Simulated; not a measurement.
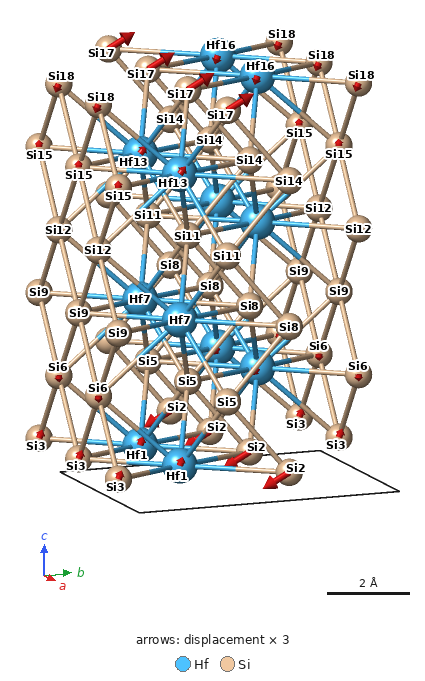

This is a relaxation of a slab of composition HfSi2 (cut from the Cmcm phase). The starting structure is drawn; red arrows show the displacements, 3 times their true length.

Style: ball-and-stick. Shown: the 2 × 1 repeat of the cell, outlined in the plane, without the vacuum (origin shifted), slightly off an axis.

The slab is the (0 0 1) face of HfSi2.

Method: DFT PBEsol, scalar-relativistic, plane waves, PAW. (plane-wave cutoff 420 eV; k-point mesh 10 × 5 × 1; occupations gaussian; smearing width 0.1 eV; no spin polarisation; dipole correction; atoms relaxed in a fixed cell; force threshold 0.02 eV/Å; at most 60 steps)

**Atoms of which element are displaced furthest, and by how much?**

Silicon: up to 0.26 Å, against 0.08 Å for hafnium.

**Describe the change and its energy.**

The energy falls by 0.559 eV per cell of the calculation in 3 accepted moves (4 points after the start). The largest force component goes from 1.1 to 0.02 eV/Å. The line search rejected the trial step at point 3 of the run, counted from 0. The largest moves relative to the structure's centre, 0.26 Å, are those of Si atoms. Largest moves by element: Si 0.26 Å, Hf 0.08 Å. The cell stays as it was. Some distances before and after: Hf–Si 2.931 → 2.745 Å, Hf–Hf 3.511 → 3.377 Å, Hf–Si 2.672 → 2.771 Å, Si–Si 2.576 → 2.487 Å. Bond angles that change, for instance: Hf–Si–Hf 77.0° → 83.3°, Si–Si–Si 90.2° → 94.4°, Hf–Si–Hf 86.2° → 82.4°. Cost: 6.2 min on 4 threads of Arm Neoverse V2, with other jobs on the host, peak memory 2.7 GiB.
